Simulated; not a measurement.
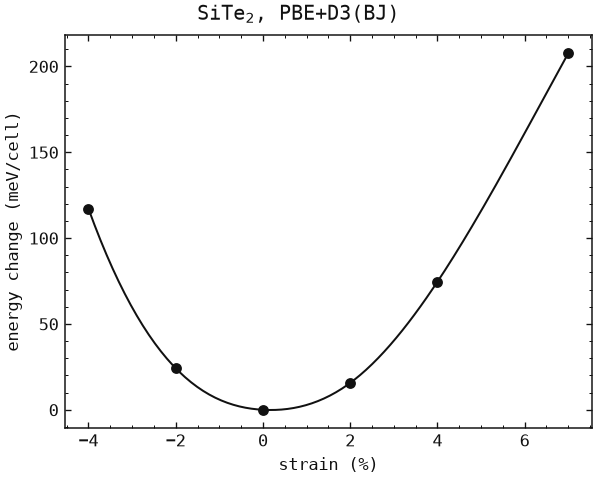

Plotted: energy change against strain for SiTe₂ (a slab or sheet, periodic in two directions).

Structure:
```yaml
crystal:
  lattice:
    - [3.51710, 0.00000, 0.00000]
    - [-1.75860, 3.04590, 0.00000]
    - [0.00000, 0.00000, 32.00000]
  atoms:
    - { symbol: Si, position: [0.00000, 0.00000, 0.50000] }
    - { symbol: Te, position: [0.33333, 0.66667, 0.55975] }
    - { symbol: Te, position: [0.33333, 0.66667, 0.44025] }
```

Method: a free-standing sheet under strain in its plane, atoms relaxed at each strain, energy counts from the given unstrained cell, the sheet is isolated along c, plane waves with PAW datasets, Γ-centred k mesh. Level: PBE with D3(BJ), no spin polarisation.

- wave cutoff: 420 eV
- k mesh: 15×15×1
- occupations: Gaussian
- smearing width: 0.1 eV
- boundary: isolated
- strain kind: biaxial

**Is the starting structure at a minimum along this coordinate?**

Yes: the energy rises on both sides of the starting structure, which is therefore a minimum along this path.

The computed values:

```
strain (%)  energy change (meV/cell)
        -4                       117
        -2                        24
         0                         0
         2                        16
         4                        75
         7                       208
```

Wall time of the runs with 3 atoms in the input: PBE+D3(BJ) cell relaxation, 59 s on one thread of Arm Neoverse V2; PBE+D3(BJ) relaxation (5 runs), 71 s to 2 min each on one thread (processor not recorded). Each time covers all that its run computed. Some hosts were shared with other jobs. The program was a development build.
